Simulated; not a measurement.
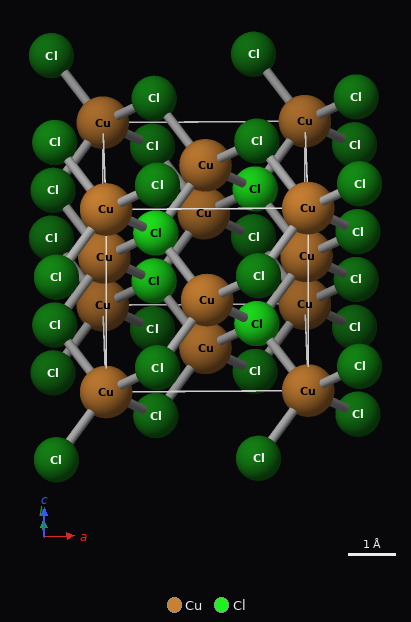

Figure 1. The starting structure (ball-and-stick view of the cell 4 times as large as that of the calculation, set on its symmetry axes, seen at an oblique angle; neighbours outside the cell are drawn fainter).

## Geometry relaxation, with input and output: CuCl (part 1 of 2)

The run: geometry relaxation of CuCl (F-43m, 2 atoms in the cell). Method and program: DFT, PBE, PAW with the program's default frozen-core files, scalar-relativistic, no spin polarisation.

The structure was built on a prototype by a generator; it need not be a known phase. Its volume is 0.62 times that of the source entry. It belongs to a series of runs on one base structure; here: zincblende relaxed under pressure, PAW files.

**Output**
```
Engine: dft, aarch64-unknown-linux-gnu
Pseudopotentials: kind: paw
Pseudopotential: Cu, paw, valence charge 19, recommended cutoff 420 eV (normal), Cu.paw
Pseudopotential: Cl, paw, valence charge 7, recommended cutoff 420 eV (normal), Cl.paw
Functional definition: PBE
  parameter kappa = 0.804
  parameter beta = 0.06672455060314922
  exchange = pbe_x(kappa = kappa, mu = beta*pi^2/3)
  correlation = pbe_c(beta = beta)
Crystal: 2 atoms, lattice volume = 20.308 Å³
Basis set: ecut = 420 eV, 411 PW (Γ), exchange–correlation on 48×48×48 points (8 copies of the dense FFT grid, shifted against one another)
Bands: 17, of which v1, the nominal top of the filled ones, is band 13 counted from 1 (12 counted from 0)
Symmetry: 24 space group operations
Space group: F-43m (ITA 216), of the structure as read, at distance tolerance 2.7e-5 Å
k-points: 120 of 3375 (time reversal used)
Non-local potential: Cu, projectors of the file, l = 0: 3, l = 1: 2, l = 2: 3, l = 3: 1
Non-local potential: Cl, projectors of the file, l = 0: 2, l = 1: 2, l = 2: 2
PAW form: soft (Blöchl's): semilocal exchange-correlation on the pseudo side does not see the compensation charge
PAW one-centre angular grid: Cu, 590 points (default); XC on 64 Gauss nodes
PAW one-centre angular grid: Cl, 110 points (default); XC on 64 Gauss nodes
Initial density: superposition of atomic densities (neutral atoms: chi_scale 0, normalization atom), corrected by the library's trained network
Initial wavefunctions: pseudopotential atomic-orbital guess
Functional: x = pbe(κ = 0.804, μ = 0.2195149727645171), c = pbe(β = 0.06672455060314922)
SCF iter   1: F=—  HF=-7699.737254 eV  |F-HF|=—  |Δ(HF+E_count)|=         —  Δρ=5.82e-3  dr2=2.77e-3  ethr=1.77e-3  ⟨swp⟩=5.6  Hψ=11044  notcnv=0
preconditioner: auto → none  [insulator: Δε(μ)=2.508 eV  Ē_g=15.031 eV  σ=0.050 eV  W_gap=1.00  n_scr=8 (ndim 8)  ℏωp=35.0 eV  f_vac=0.001  D(μ)=0.00/eV (n_scr^D=0)  ε∞_Penn≈6.4]
SCF iter   2: F=—  HF=-7699.734764 eV  |F-HF|=—  |Δ(HF+E_count)|=   2.49e-3  Δρ=3.18e-3  dr2=7.54e-4  ethr=1.06e-5  ⟨swp⟩=2.0  Hψ=4356  notcnv=0
SCF iter   3: F=—  HF=-7699.736409 eV  |F-HF|=—  |Δ(HF+E_count)|=   1.65e-3  Δρ=4.69e-3  dr2=2.69e-3  ethr=2.90e-6  ⟨swp⟩=2.0  Hψ=4067  notcnv=0  recentre
SCF iter   4: F=—  HF=-7699.735695 eV  |F-HF|=—  |Δ(HF+E_count)|=   7.15e-4  Δρ=2.15e-4  dr2=3.64e-6  ethr=2.90e-6  ⟨swp⟩=2.0  Hψ=3677  notcnv=0
SCF iter   5: F=—  HF=-7699.735707 eV  |F-HF|=—  |Δ(HF+E_count)|=   1.20e-5  Δρ=8.83e-5  dr2=5.35e-7  ethr=1.40e-8  ⟨swp⟩=2.6  Hψ=3464  notcnv=0
SCF iter   6: F=—  HF=-7699.735707 eV  |F-HF|=—  |Δ(HF+E_count)|=   7.79e-7  Δρ=3.95e-5  dr2=1.66e-7  ethr=3.85e-10  ⟨swp⟩=5.0  Hψ=9125  notcnv=0
SCF iter   7: F=-7699.735707 eV  HF=-7699.735707 eV  |F-HF|=9.69e-10  |Δ(HF+E_count)|=   3.15e-8  Δρ=3.46e-6  dr2=1.21e-9  ethr=3.85e-10  ⟨swp⟩=4.0  Hψ=6564  notcnv=0
SCF 1 converged in 7 iterations: F = -7699.735707 eV  dr2 = 1.21e-9
  greatest PAW one-centre occupation: 1.000 electrons in one spin orbital (limit 2), on the Cu atom at site 0 (counted from 0), in its partial waves of l = 0
relax step   1: F+E_penalty+E_count = -7699.73570731 eV  Δ(F+E_penalty+E_count) = +0.000e0 eV  max|allowed force component| = 1.110e-16 eV/Å  Δτ_max = 0.0000 Å  P = +180.971 GPa  Ω = 20.308 Å³  (7 SCF iters, dr2 threshold 1.00e-7 eV, accepted)
Crystal: 2 atoms, lattice volume = 23.171 Å³
Basis set: ecut = 420 eV, 459 PW (Γ), exchange–correlation on 48×48×48 points (8 copies of the dense FFT grid, shifted against one another)
Initial density: handed on by an earlier stage of this run
Initial wavefunctions: those handed on with the density
iter 1 solved again at ethr=8.25e-4 eV; its pass at ethr=3.10e-3 eV (dr2=2.15e-1 eV) is discarded
SCF iter   1: F=—  HF=-7702.277909 eV  |F-HF|=—  |Δ(HF+E_count)|=         —  Δρ=3.42e-2  dr2=2.17e-1  ethr=8.25e-4  ⟨swp⟩=1.0  Hψ=13013  notcnv=0
preconditioner: auto → none  [insulator: Δε(μ)=2.343 eV  Ē_g=14.124 eV  σ=0.050 eV  W_gap=1.00  n_scr=14 (ndim 8)  ℏωp=32.7 eV  f_vac=0.019  D(μ)=0.00/eV (n_scr^D=0)  ε∞_Penn≈6.4]
SCF iter   2: F=—  HF=-7702.285502 eV  |F-HF|=—  |Δ(HF+E_count)|=   7.59e-3  Δρ=4.01e-2  dr2=2.20e-1  ethr=8.25e-4  ⟨swp⟩=3.7  Hψ=4395  notcnv=0
SCF iter   3: F=—  HF=-7702.225923 eV  |F-HF|=—  |Δ(HF+E_count)|=   5.96e-2  Δρ=4.90e-3  dr2=4.34e-3  ethr=8.25e-4  ⟨swp⟩=2.0  Hψ=4062  notcnv=0
SCF iter   4: F=—  HF=-7702.225605 eV  |F-HF|=—  |Δ(HF+E_count)|=   3.18e-4  Δρ=1.28e-3  dr2=2.23e-4  ethr=1.67e-5  ⟨swp⟩=2.0  Hψ=3396  notcnv=0
SCF iter   5: F=—  HF=-7702.225941 eV  |F-HF|=—  |Δ(HF+E_count)|=   3.36e-4  Δρ=5.20e-4  dr2=3.91e-5  ethr=8.59e-7  ⟨swp⟩=2.0  Hψ=3120  notcnv=0
SCF iter   6: F=—  HF=-7702.225973 eV  |F-HF|=—  |Δ(HF+E_count)|=   3.20e-5  Δρ=1.38e-4  dr2=2.77e-6  ethr=1.51e-7  ⟨swp⟩=2.1  Hψ=3037  notcnv=0
SCF iter   7: F=-7702.225973 eV  HF=-7702.225973 eV  |F-HF|=8.96e-9  |Δ(HF+E_count)|=   3.14e-7  Δρ=8.56e-6  dr2=9.97e-9  ethr=7.69e-10  ⟨swp⟩=4.7  Hψ=10523  notcnv=0
SCF 2 converged in 7 iterations: F = -7702.225973 eV  dr2 = 9.97e-9
relax step   2: F+E_penalty+E_count = -7702.22597290 eV  Δ(F+E_penalty+E_count) = -2.490e0 eV  max|allowed force component| = 9.078e-17 eV/Å  Δτ_max = 0.0000 Å  P = +105.264 GPa  Ω = 23.171 Å³  energy of the carried Pulay correction = -2.603e-3 eV  (7 SCF iters, dr2 threshold 2.00e-7 eV, accepted)
Crystal: 2 atoms, lattice volume = 22.552 Å³
iter 1 solved again at ethr=2.66e-5 eV; its pass at ethr=3.10e-3 eV (dr2=6.90e-3 eV) is discarded
SCF iter   1: F=—  HF=-7701.797288 eV  |F-HF|=—  |Δ(HF+E_count)|=         —  Δρ=6.47e-3  dr2=7.06e-3  ethr=2.66e-5  ⟨swp⟩=1.0  Hψ=12120  notcnv=0
preconditioner: auto → none  [insulator: Δε(μ)=2.100 eV  Ē_g=14.108 eV  σ=0.050 eV  W_gap=1.00  n_scr=8 (ndim 8)  ℏωp=33.2 eV  f_vac=0.002  D(μ)=0.00/eV (n_scr^D=0)  ε∞_Penn≈6.5]
SCF iter   2: F=—  HF=-7701.797632 eV  |F-HF|=—  |Δ(HF+E_count)|=   3.44e-4  Δρ=7.07e-3  dr2=6.70e-3  ethr=2.66e-5  ⟨swp⟩=2.8  Hψ=4000  notcnv=0
SCF iter   3: F=—  HF=-7701.795678 eV  |F-HF|=—  |Δ(HF+E_count)|=   1.95e-3  Δρ=1.07e-3  dr2=1.79e-4  ethr=2.58e-5  ⟨swp⟩=2.4  Hψ=3530  notcnv=0
SCF iter   4: F=—  HF=-7701.795642 eV  |F-HF|=—  |Δ(HF+E_count)|=   3.62e-5  Δρ=2.35e-4  dr2=7.19e-6  ethr=6.87e-7  ⟨swp⟩=2.5  Hψ=3636  notcnv=0
SCF iter   5: F=—  HF=-7701.795650 eV  |F-HF|=—  |Δ(HF+E_count)|=   8.03e-6  Δρ=1.04e-4  dr2=1.57e-6  ethr=2.77e-8  ⟨swp⟩=2.0  Hψ=3091  notcnv=0
SCF iter   6: F=-7701.795651 eV  HF=-7701.795651 eV  |F-HF|=4.58e-9  |Δ(HF+E_count)|=   5.17e-7  Δρ=1.41e-5  dr2=3.22e-8  ethr=7.69e-10  ⟨swp⟩=3.9  Hψ=8477  notcnv=0
SCF 3 converged in 6 iterations: F = -7701.795651 eV  dr2 = 3.22e-8
relax step   3: F+E_penalty+E_count = -7701.79565078 eV  Δ(F+E_penalty+E_count) = +4.303e-1 eV  max|allowed force component| = 1.619e-16 eV/Å  Δτ_max = 0.0000 Å  P = +118.216 GPa  Ω = 22.552 Å³  energy of the carried Pulay correction = -2.070e-3 eV  (6 SCF iters, dr2 threshold 2.00e-7 eV, accepted)
Crystal: 2 atoms, lattice volume = 22.469 Å³
iter 1 solved again at ethr=5.31e-7 eV; its pass at ethr=3.10e-3 eV (dr2=1.38e-4 eV) is discarded
SCF iter   1: F=—  HF=-7701.734343 eV  |F-HF|=—  |Δ(HF+E_count)|=         —  Δρ=8.82e-4  dr2=1.33e-4  ethr=5.31e-7  ⟨swp⟩=2.1  Hψ=11056  notcnv=0
preconditioner: auto → none  [insulator: Δε(μ)=2.157 eV  Ē_g=14.167 eV  σ=0.050 eV  W_gap=1.00  n_scr=8 (ndim 8)  ℏωp=33.2 eV  f_vac=0.005  D(μ)=0.00/eV (n_scr^D=0)  ε∞_Penn≈6.5]
SCF iter   2: F=—  HF=-7701.734348 eV  |F-HF|=—  |Δ(HF+E_count)|=   4.83e-6  Δρ=9.69e-4  dr2=1.25e-4  ethr=5.13e-7  ⟨swp⟩=2.8  Hψ=3519  notcnv=0
SCF iter   3: F=—  HF=-7701.734313 eV  |F-HF|=—  |Δ(HF+E_count)|=   3.50e-5  Δρ=2.19e-4  dr2=6.35e-6  ethr=4.81e-7  ⟨swp⟩=2.5  Hψ=3171  notcnv=0
SCF iter   4: F=-7701.734313 eV  HF=-7701.734312 eV  |F-HF|=1.36e-7  |Δ(HF+E_count)|=   8.60e-7  Δρ=3.13e-5  dr2=1.33e-7  ethr=7.69e-10  ⟨swp⟩=4.4  Hψ=9898  notcnv=0
SCF 4 converged in 4 iterations: F = -7701.734313 eV  dr2 = 1.33e-7
relax step   4: F+E_penalty+E_count = -7701.73431257 eV  Δ(F+E_penalty+E_count) = +6.134e-2 eV  max|allowed force component| = 1.874e-16 eV/Å  Δτ_max = 0.0000 Å  P = +120.062 GPa  Ω = 22.469 Å³  energy of the carried Pulay correction = -1.997e-3 eV  (4 SCF iters, dr2 threshold 2.00e-7 eV, accepted)
Crystal: 2 atoms, lattice volume = 22.472 Å³
iter 1 solved again at ethr=5.83e-10 eV; its pass at ethr=3.10e-3 eV (dr2=1.51e-7 eV) is discarded
SCF iter   1: F=—  HF=-7701.736391 eV  |F-HF|=—  |Δ(HF+E_count)|=         —  Δρ=2.95e-5  dr2=1.48e-7  ethr=5.83e-10  ⟨swp⟩=2.1  Hψ=11063  notcnv=0
preconditioner: auto → none  [insulator: Δε(μ)=2.163 eV  Ē_g=14.171 eV  σ=0.050 eV  W_gap=1.00  n_scr=8 (ndim 8)  ℏωp=33.2 eV  f_vac=0.005  D(μ)=0.00/eV (n_scr^D=0)  ε∞_Penn≈6.5]
SCF iter   2: F=—  HF=-7701.736391 eV  |F-HF|=—  |Δ(HF+E_count)|=   8.57e-8  Δρ=1.62e-5  dr2=3.40e-8  ethr=5.71e-10  ⟨swp⟩=2.0  Hψ=2999  notcnv=0
SCF iter   3: F=—  HF=-7701.736391 eV  |F-HF|=—  |Δ(HF+E_count)|=   5.14e-8  Δρ=2.95e-5  dr2=1.20e-7  ethr=3.73e-11  ⟨swp⟩=5.4  Hψ=8777  notcnv=0
SCF iter   4: F=-7701.736391 eV  HF=-7701.736391 eV  |F-HF|=1.15e-10  |Δ(HF+E_count)|=   1.16e-8  Δρ=2.52e-6  dr2=6.48e-10  ethr=3.73e-11  ⟨swp⟩=3.7  Hψ=8709  notcnv=0
SCF 5 converged in 4 iterations: F = -7701.736391 eV  dr2 = 6.48e-10
relax step   5: F+E_penalty+E_count = -7701.73639101 eV  Δ(F+E_penalty+E_count) = -2.078e-3 eV  max|allowed force component| = 1.975e-16 eV/Å  Δτ_max = 0.0000 Å  P = +119.999 GPa  Ω = 22.472 Å³  energy of the carried Pulay correction = -2.000e-3 eV  (4 SCF iters, dr2 threshold 9.70e-9 eV, accepted)
Initial wavefunctions: pseudopotential atomic-orbital guess (no wavefunctions were taken with the density)
iter 1 solved again at ethr=7.30e-7 eV; its pass at ethr=3.10e-3 eV (dr2=1.90e-4 eV) is discarded
SCF iter   1: F=—  HF=-7701.734930 eV  |F-HF|=—  |Δ(HF+E_count)|=         —  Δρ=1.68e-3  dr2=1.56e-5  ethr=7.30e-7  ⟨swp⟩=3.2  Hψ=15927  notcnv=0
preconditioner: auto → none  [insulator: Δε(μ)=2.167 eV  Ē_g=14.172 eV  σ=0.050 eV  W_gap=1.00  n_scr=8 (ndim 8)  ℏωp=33.2 eV  f_vac=0.005  D(μ)=0.00/eV (n_scr^D=0)  ε∞_Penn≈6.5]
SCF iter   2: F=—  HF=-7701.737523 eV  |F-HF|=—  |Δ(HF+E_count)|=   2.59e-3  Δρ=8.49e-4  dr2=5.25e-6  ethr=6.01e-8  ⟨swp⟩=2.1  Hψ=2829  notcnv=0
SCF iter   3: F=—  HF=-7701.738295 eV  |F-HF|=—  |Δ(HF+E_count)|=   7.72e-4  Δρ=3.53e-4  dr2=8.20e-6  ethr=2.02e-8  ⟨swp⟩=2.1  Hψ=3489  notcnv=0
SCF iter   4: F=—  HF=-7701.738376 eV  |F-HF|=—  |Δ(HF+E_count)|=   8.02e-5  Δρ=2.36e-5  dr2=2.21e-8  ethr=2.02e-8  ⟨swp⟩=2.6  Hψ=3341  notcnv=0
SCF iter   5: F=—  HF=-7701.738375 eV  |F-HF|=—  |Δ(HF+E_count)|=   4.80e-7  Δρ=5.41e-6  dr2=2.74e-9  ethr=8.49e-11  ⟨swp⟩=2.0  Hψ=3066  notcnv=0
SCF iter   6: F=—  HF=-7701.738375 eV  |F-HF|=—  |Δ(HF+E_count)|=   2.09e-9  Δρ=1.07e-6  dr2=1.48e-10  ethr=1.05e-11  ⟨swp⟩=2.1  Hψ=3014  notcnv=0
SCF iter   7: F=-7701.738375 eV  HF=-7701.738375 eV  |F-HF|=3.64e-12  |Δ(HF+E_count)|=  2.35e-10  Δρ=1.87e-7  dr2=6.65e-12  ethr=1.00e-12  ⟨swp⟩=6.0  Hψ=9202  notcnv=0
SCF 6 converged in 7 iterations: F = -7701.738375 eV  dr2 = 6.65e-12
relax step   6: F+E_penalty+E_count = -7701.73837514 eV  Δ(F+E_penalty+E_count) = -1.984e-3 eV  max|allowed force component| = 2.183e-16 eV/Å  Δτ_max = 0.0000 Å  P = +120.017 GPa  Ω = 22.472 Å³  stress off target by 1.67e-2 GPa  SCF on the basis re-selected at this cell (its energy is not comparable with the rows above)  (7 SCF iters)
```

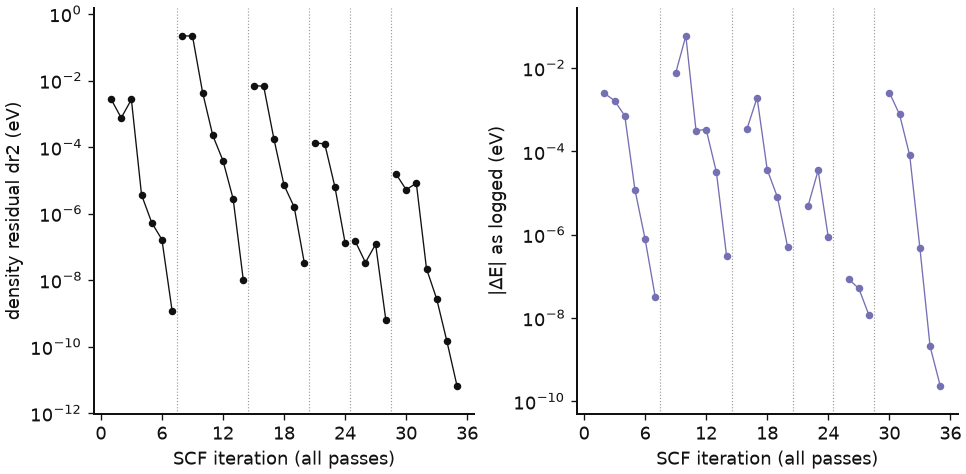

Figure 2. Convergence of the self-consistent field: density residual dr2 and size of the energy change against the SCF iteration. The dotted lines part the SCF passes of the relaxation: geometry steps, rejected trials and re-solves on a re-selected basis. The 6 passes take 4 to 7 iterations each, 35 in all.

Time and hardware: the run behind this (2 atoms in its input) took 15 s of wall time on 2 threads of Arm Neoverse V2, with a peak memory of 0.36 GiB. The command was `dft run input.yaml --threads 2 --pin off --max-ram 5120MiB --backend cpu --events-out ev --progress --plain --runs-dir out`. The host was shared with other jobs. The program was a development build.
